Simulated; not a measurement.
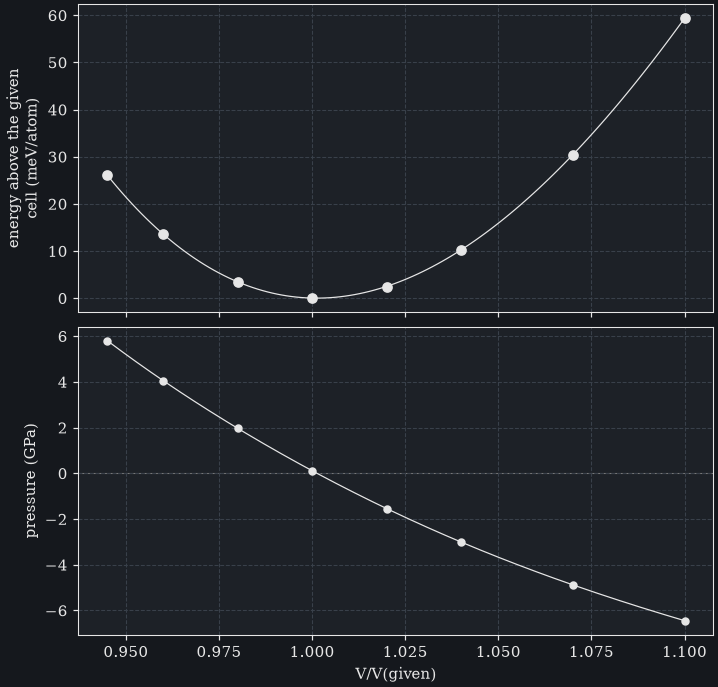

Energy above the given cell and pressure against V/V(given) for SbPt, space group F-43m (No. 216) (cell built by us, not taken from a database).

V(given) is 27.14 Å³/atom.

A third-order Birch–Murnaghan fit gives V0 = 27.18 Å³/atom, B0 = 86.8 GPa and B′ = 5.0. The energy above the given cell is 26.06 meV/atom at V/V(given) 0.945 and 59.37 meV/atom at 1.100; the lowest computed point is at V/V(given) 1.000 (0.00 meV/atom), and no other minimum shows. The pressure falls from 5.8 GPa at V/V(given) 0.945 to −6.4 GPa at 1.100, and changes sign near 1.001. The solid is metallic at every point.

Calculation: plane-wave density functional theory, PAW datasets, Gaussian smearing 0.05 eV: equation of state, the given cell scaled in volume with shape and atoms relaxed at each volume (as far as symmetry leaves them free); third-order Birch-Murnaghan fit. Level: PBE, no spin polarisation.

```tsv
setting	value
PAW set	soft_2
wave cutoff	420 eV
k mesh	12×12×12
symmetry use	detected
```

Cell as given: a = 4.250 Å, b = 4.250 Å, c = 4.250 Å, α = 60.00°, β = 60.00°, γ = 60.00°; 2 atoms.

Cost: 8 of the runs behind this (PBE single point; inputs of 2 atoms) took 3.6 to 31 s of wall time each (median 4 s), on 2 threads of Arm Neoverse V1. Launch command: `dft run input.yaml --threads 2 --pin off --max-ram 2662MiB --backend cpu --events-out ev --progress --plain --runs-dir out`. The hosts were shared with other jobs. The program was a development build.
